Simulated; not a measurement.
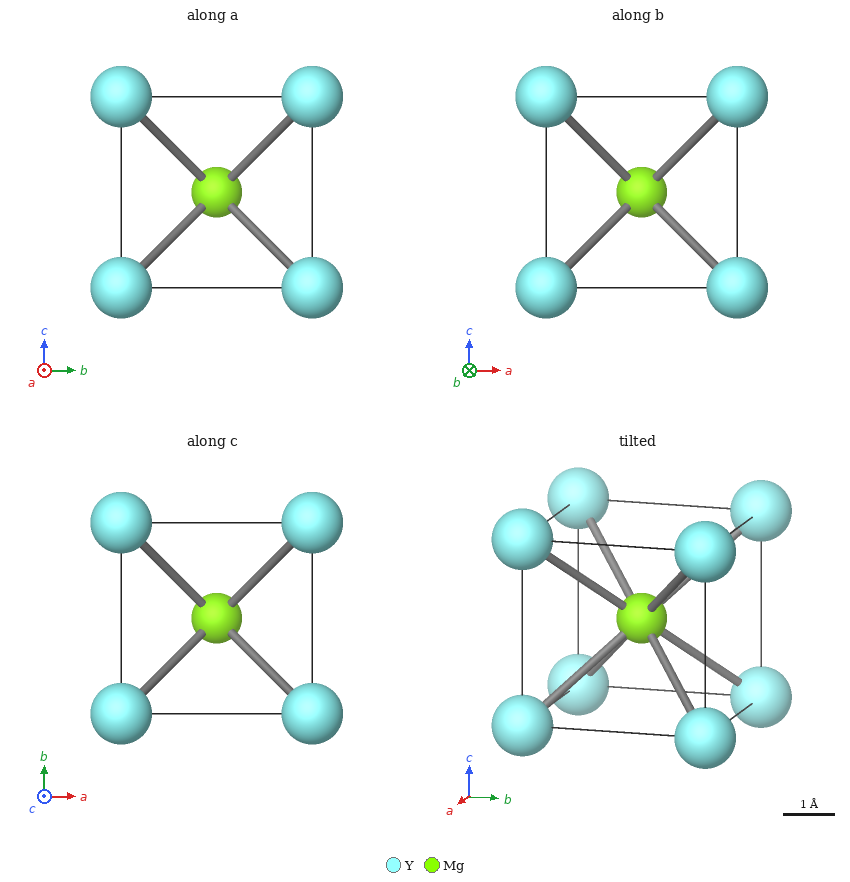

View along the a axis, along the b axis, along the c axis and slightly off an axis, drawn as a ball-and-stick model. Lines trace the edges of the conventional unit cell.

Lattice parameters: a = 3.761 Å, b = 3.761 Å, c = 3.761 Å, α = 90.00°, β = 90.00°, γ = 90.00°.

### Transcribe the picture into a table of Wyckoff sites.

Space group Pm-3m (No. 221).
```tsv
atom	site	x	y	z
Y	1a	0.0000	0.0000	0.0000
Mg	1b	0.5000	0.5000	0.5000
```

The structure was taken from a structure type known for this compound. Earlier steps of the study may have refined or changed the cell and positions. A calculation with the program used it as input.

The PBEsol single point behind this (2 atoms in its input) took 2.6 s (wall time) on 4 threads (processor not recorded). The program was a development build.
